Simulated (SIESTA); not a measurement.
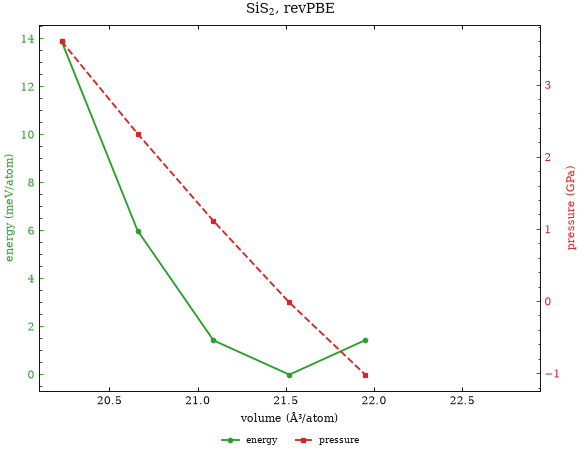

The picture above shows the energy and pressure against volume for SiS₂, space group P-6m2 (No. 187) (cell built by us, not taken from a database).

Cell as given: a = 3.865 Å, b = 3.865 Å, c = 4.991 Å, α = 90.00°, β = 90.00°, γ = 120.00°; 3 atoms.

How it was computed, with SIESTA 5.4.2: DFT in numerical atomic orbitals with pseudopotentials, no spin polarisation; energies at scaled volumes of the given cell, shape and fractions fixed, counted from the fit's minimum, third-order Birch-Murnaghan fit. Level: revPBE.

- k mesh: 5×5×4
- occupations: Fermi–Dirac
- smearing width: 0.05 eV
- potentials: PseudoDojo 0.4 standard, converted to PSML
- program settings: basis DZP, mesh cutoff 500 Ry

The points at volume 22.38 Å³/atom and 22.81 Å³/atom are left out of the plot. What values does the calculation give there?

| volume (Å³/atom) | energy (meV/atom) | pressure (GPa) |
| --- | --- | --- |
| 22.38 | 5.40 | −1.93 |
| 22.81 | 11.73 | −2.76 |

Caveats: mulliken charges of long orbitals; shape and atomic fractions are frozen while scaling, which makes layered, chain and framework solids too stiff.

Wall times with 3 atoms in the input: revPBE single point (6 runs), 20 to 24 s each; revPBE equation of state, 2.5 min. They ran on one thread of Arm Neoverse V2. This isn't a like-for-like benchmark. The hosts were shared with other jobs.
